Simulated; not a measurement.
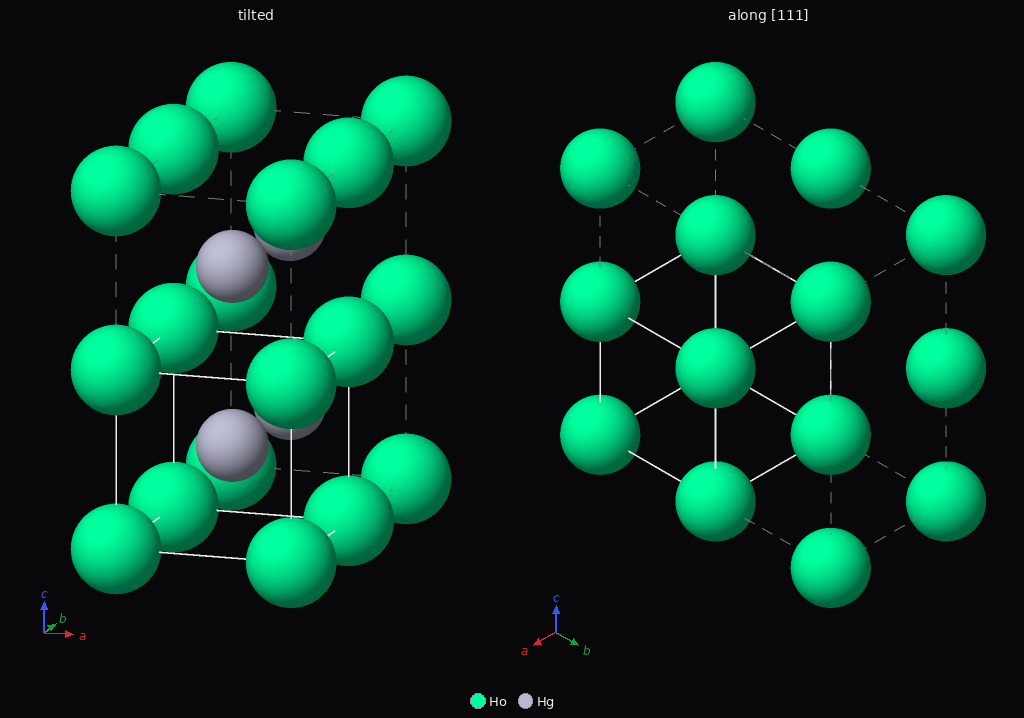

Shown here is a spheres-only view of the crystal, taken slightly off an axis and along [111]. The drawing covers 1×2×2 cells, and the solid lines enclose one conventional unit cell.

What can be read from this drawing?

The compound is HoHg. Its lattice is primitive cubic, its space group Pm-3m (No. 221). This arrangement goes by the name caesium chloride (CsCl, B2) type. Atoms per cell: 2 (1 Ho, 1 Hg). Ho is coordinated by eight Hg in a cubic arrangement. Each Hg has eight Ho in a cubic arrangement.

The model was built from a structure type known for this compound. Earlier steps of the study may have refined or changed the cell and positions. It went into a calculation with the program.

Run time: the r2SCAN single point behind this (2 atoms in its input) took 4.9 min of wall time on 2 threads (processor not recorded). The program was a development build.
